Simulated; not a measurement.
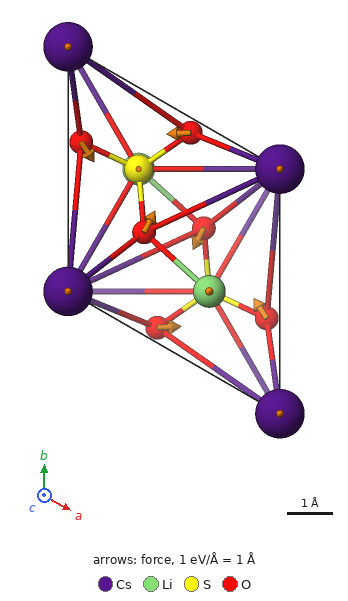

Starting geometry of crystalline CsLiSO$_{4}$ (a generated structure, set up in P6_3) with the computed forces as orange arrows. The picture is a ball-and-stick view of the cell of the calculation, reduced to other axes, seen along the c axis. Lengths and directions refer to the drawn axes.

The start is a swapped structure.

These are results of an electronic-structure code, DFT, PAW plane waves, r2SCAN, not measurements.

Input
```yaml
crystal:
  lattice:
    - [2.721646, 4.714024, 0.0]
    - [-2.721646, 4.714024, 0.0]
    - [0.0, 0.0, 9.048085]
  atoms:
    - { symbol: Cs, position: [0.0, 0.0, 0.0] }
    - { symbol: Cs, position: [0.0, 0.0, 0.5] }
    - { symbol: Li, position: [0.33333, 0.33334, 0.311] }
    - { symbol: Li, position: [0.66667, 0.66666, 0.811] }
    - { symbol: S, position: [0.33333, 0.33334, 0.70785] }
    - { symbol: S, position: [0.66667, 0.66666, 0.20785] }
    - { symbol: O, position: [0.33333, 0.33334, 0.5411] }
    - { symbol: O, position: [0.66667, 0.66666, 0.0411] }
    - { symbol: O, position: [0.3589, 0.0622, 0.7615] }
    - { symbol: O, position: [0.9378, 0.4211, 0.2615] }
    - { symbol: O, position: [0.5789, 0.3589, 0.7615] }
    - { symbol: O, position: [0.6411, 0.9378, 0.2615] }
    - { symbol: O, position: [0.0622, 0.5789, 0.7615] }
    - { symbol: O, position: [0.4211, 0.6411, 0.2615] }
  symmetry: { tolerance: 0.0003 }
kpoints:
  mp_grid: { grid: [6, 6, 3], shift: [0, 0, 0] }
magnetization:
  spin_polarized: false
scf:
  occupations: { method: fermi_dirac }
  lower_state_search: "off"
hamiltonian:
  pseudopotentials: { kind: paw }
  xc: r2scan
basis:
  ecutwfc: 500
  fft_grid_basis: typed
relax:
  max_steps: 80
  cell: { p_target: 0.0 }
  f_tol: 0.03
output:
  forces: true
  stress: true
  eigenvalues: true
  populations: true
  elf: true
  write_potential: true
  volumetric_format: npy
  dos:
    e_range: [-12, 8]
    de: 0.05
    projected: { site_lists: { Cs: [Cs], Li: [Li], O: [O], S: [S] } }
  bader: false
checkpoint:
  read: saved_state
```

Run as
```bash
dft run input.yaml --threads 2 --pin off --max-ram 3584MiB --backend cpu --events-out ev --progress --plain --runs-dir out
```

Is this structure relaxed? If not, where do the atoms go?

Answer. It isn't relaxed: the largest force vector, on O atoms, is 1.05 eV/Å. The final displacements follow the starting forces only in part (cosine between the two patterns 0.38). The energy falls by 16.9 meV per atom in 7 accepted moves (8 points after the start). The largest force component goes from 1.1 to 0.0092 eV/Å. The pressure goes from −2.31 to 0.00 GPa. The SCF was repeated once at an unchanged geometry on a basis and grid sized afresh for the cell, which shifted the energy by 0.1 meV per atom at most. The largest moves relative to the cell, 0.22 Å, are those of O9, O10, O11, O12, O13 and O14. O10 goes along [1 3 0]. Largest moves by element: O 0.22 Å, Li 0.07 Å, S 0.02 Å. Cs stays in place. The volume changes by −1.3 %, with a = b 5.443 → 5.455 Å (+0.2 %), c 9.048 → 8.895 Å (−1.7 %). Among the contacts that change: Cs1–O10 4.088 → 3.893 Å, Cs1–O11 3.971 → 3.787 Å, Cs1–O11 (another image) 3.041 → 3.170 Å, Li3–O7 2.082 → 1.960 Å. Bond angles that change, for instance: Li3–O12–S6 138.4° → 152.5°, Cs2–O12–S6 126.4° → 118.9°, Cs1–O12–Cs2 93.0° → 86.9°. The space group stays P6_3 (No. 173). The run took about 7 core-minutes on a shared host.
